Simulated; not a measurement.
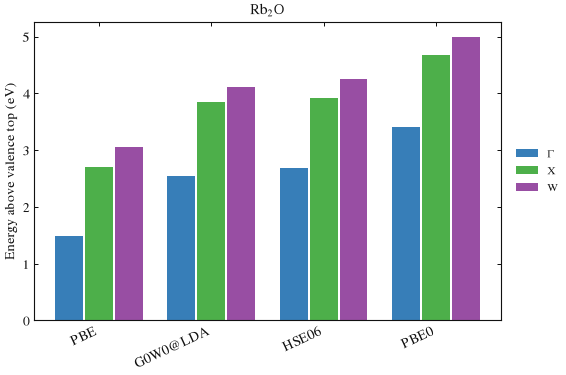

Lowest conduction level at each named k point, counted from the valence-band top at X, by several methods on one cell of antifluorite-type Rb$_{2}$O, space group Fm-3m, 3 atoms in the primitive cell, relaxed with r2SCAN; cubic a = 6.749 Å. All runs are without spin-orbit coupling and carry no moments.

| method | program | Γ (eV) | X (eV) | W (eV) |
| --- | --- | --- | --- | --- |
| PBE | unnamed code | 1.49 | 2.71 | 3.05 |
| G0W0@LDA | unnamed code | 2.54 | 3.85 | 4.11 |
| HSE06 | unnamed code | 2.68 | 3.92 | 4.25 |
| PBE0 | unnamed code | 3.40 | 4.67 | 5.00 |

What does G0W0@HSE06 give? It was run as: HSE06, built-in PAW set, 4×4×4 k mesh, 420 eV cutoff, fixed occupations, G0W0 with empty bands 289, screening cutoff 140 eV and frequency treatment contour deformation.

Answer. It starts from HSE06, whose row gives 2.68 eV at Γ. G0W0@HSE06 gives 3.18 eV at Γ, 4.46 eV at X and 4.73 eV at W, which is +0.50 eV from HSE06 at Γ.

Does G0W0@HSE06 shift these levels rigidly from HSE06?

Answer. The shifts are +0.50 eV at Γ, +0.54 eV at X and +0.48 eV at W, and at points that aren't plotted +0.54 eV (L): over the named points that both runs hold, a spread of 0.06 eV on a mean of 0.52 eV, so one shift describes them well. Over all 8 corrected points, named or not, the shifts from that run's own start go from +0.48 to +0.61 eV.

How do the methods rank at Γ?

Answer. From low to high: PBE 1.49, G0W0@LDA 2.54, HSE06 2.68, G0W0@HSE06 3.18, PBE0 3.40 eV.

Settings. PBE: built-in PAW set, 6×6×6 k mesh, 420 eV cutoff, Fermi-Dirac smearing of 0.02 eV. G0W0@LDA: LDA, built-in PAW set, 4×4×4 k mesh, 420 eV cutoff, fixed occupations, G0W0 with empty bands 289, screening cutoff 140 eV and frequency treatment contour deformation. HSE06: built-in PAW set, 4×4×4 k mesh, 420 eV cutoff, fixed occupations. PBE0: built-in PAW set, 4×4×4 k mesh, 420 eV cutoff, fixed occupations.

These are five of the 11 methods that were run on this cell. The cell was built by a generator and needn't be a form met in nature. G0W0@LDA, HSE06, G0W0@HSE06 and PBE0: the PAW data sets were made with another functional. G0W0@LDA and G0W0@HSE06: the k mesh is thin for GW. HSE06 and PBE0: the k mesh is thin for exact exchange. LDA, GGA and most meta-GGA functionals understate gaps. The GW values are at finite bands, cutoffs and mesh, short of the basis limit.

Timing: 5 timed runs behind this (inputs of 3 atoms) took 3.2 to 53 s of wall time each (median 42 s), on 2 threads of AMD EPYC 9R45 (Zen 5), where recorded. Of these: PBE band structure, 3.2 s; PBE0 single point, 42 s; HSE06 single point, 43 s. Launch command of the longest: `dft run input.yaml --threads 2 --pin off --max-ram 3686MiB --backend cpu --events-out ev --progress --plain --runs-dir out`. Each time covers all that its run computed. Some hosts were shared, and the program was a development build.
